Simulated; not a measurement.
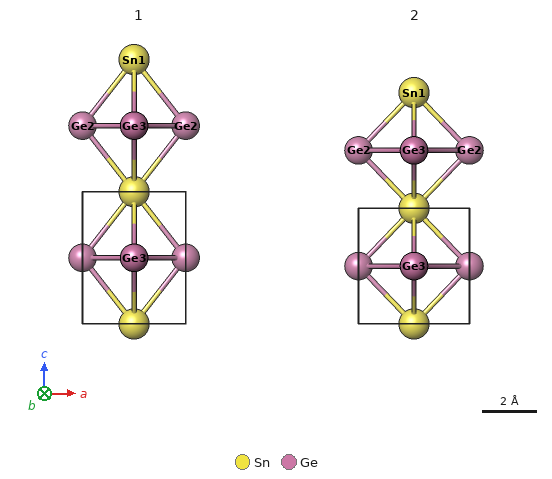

Two geometries of crystalline SnGe₂ (a generated structure, set up in P4/mmm), drawn at one scale. One is the start of a relaxation, the other its converged end. A ball-and-stick model of the cell of the calculation, repeated 1 × 1 × 2 with one cell outlined, seen along the b axis.

The calculation used an electronic-structure code, DFT PBE, scalar-relativistic, plane waves, PAW. Settings: plane-wave cutoff 420 eV; k-point mesh 12 × 12 × 12; occupations gaussian; smearing width 0.1 eV; no spin polarisation; cell and atoms relaxed; force threshold 0.01 eV/Å; at most 80 steps.

Q: Which one is relaxed?

A: Structure 1 is the relaxed one. After 6 accepted moves (9 points after the start) the energy has fallen by 31.3 meV per atom. All forces vanish by symmetry, so only the cell relaxes. Pressure: 0.36 GPa at the start and −0.01 GPa at the end. The line search rejected the trial step at point 4 of the run, counted from 0. The SCF was repeated twice at an unchanged geometry on a basis and grid sized afresh for the cell, which shifted the energy by 1.6 meV per atom at most. The atoms keep their places relative to the cell (all moves are under 0.005 Å). Cell: a = b 4.135 → 3.843 Å (−7.1 %), c 4.311 → 4.926 Å (+14.3 %). Volume −1.3 %. Among the contacts that change: Ge2–Ge3 2.924 → 2.717 Å, Sn1–Ge2 2.987 → 3.124 Å. The space group stays P4/mmm (No. 123).

Cost: the PBE cell relaxation behind this (3 atoms in its input) took 6.8 min of wall time on one thread of Intel Xeon at 2.5 GHz (Skylake/Cascade Lake), with a peak memory of 0.6 GiB. The command was `dft run input.yaml --threads 1 --pin off --max-ram 2560MiB --backend cpu --events-out ev --progress --plain --runs-dir out`. The host was shared, and the program was a development build.
